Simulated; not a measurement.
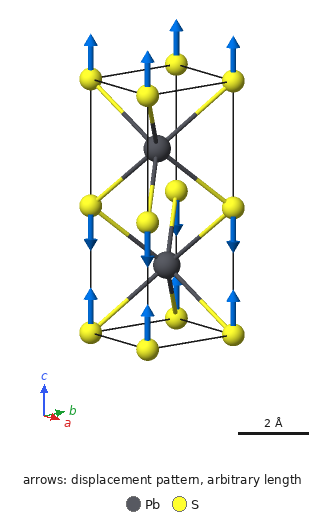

One vibrational mode of a crystal of PbS (a generated structure) at the zone centre. Displacements are drawn as blue arrows; their common scale and sign are arbitrary. Style: ball-and-stick. Shown: the cell of the calculation, slightly off an axis.

The calculation used an electronic-structure code, DFT PBE, scalar-relativistic, plane waves, PAW.

Input
```yaml
crystal:
  lattice:
    - [4.1266729647, 2.89e-08, 0.0]
    - [-2.0633365074, 3.5738036061, 0.0]
    - [0.0, 0.0, 7.3569321771]
  atoms:
    - { symbol: Pb, position: [0.6666666667, 0.3333333333, 0.75] }
    - { symbol: Pb, position: [0.3333333333, 0.6666666667, 0.25] }
    - { symbol: S, position: [0.0, 0.0, 0.0] }
    - { symbol: S, position: [0.0, 0.0, 0.5] }
basis:
  ecutwfc: 420
kpoints:
  mp_grid: { grid: [12, 12, 6] }
hamiltonian:
  xc: pbe
scf:
  occupations: { method: fixed }
output:
  eigenvalues: true
phonons:
  method: dfpt
  eigenvectors: true
  qmesh: [2, 2, 1]
  temperatures: { t_max: 1000, t_step: 100 }
  qpath:
    path:
      - [[0.0, 0.0, 0.0], [0.5, 0.0, 0.0], [0.33333333, 0.33333333, 0.0], [0.0, 0.0, 0.0], [0.0, 0.0, 0.5], [0.5, 0.0, 0.5], [0.33333333, 0.33333333, 0.5], [0.0, 0.0, 0.5]]
      - [[0.5, 0.0, 0.5], [0.5, 0.0, 0.0]]
      - [[0.33333333, 0.33333333, 0.5], [0.33333333, 0.33333333, 0.0]]
    npoints: 8
```

Command:
```bash
dft run input.yaml --threads 1 --pin off --max-ram 3072MiB --backend cpu --events-out ev --progress --plain --runs-dir out
```

Frequencies are those without the non-analytic (LO–TO) term.

Question: Describe the mode and give its frequency.

Answer: This is the B₂u mode at 7.19 THz, the highest optical level (1 lower level is imaginary, so the structure is unstable), silent by symmetry (neither infrared- nor Raman-active). The Pb atoms stay at rest; all motion is along c; atoms of one kind move against one another, with no net shift of their sublattice.

Cost: a run of the PBE phonon calculation behind this took 4.3 min (wall time) on one thread of Intel Xeon 6975P-C (Granite Rapids), with a peak memory of 1.8 GiB. The host was shared with other jobs. The program was a development build.
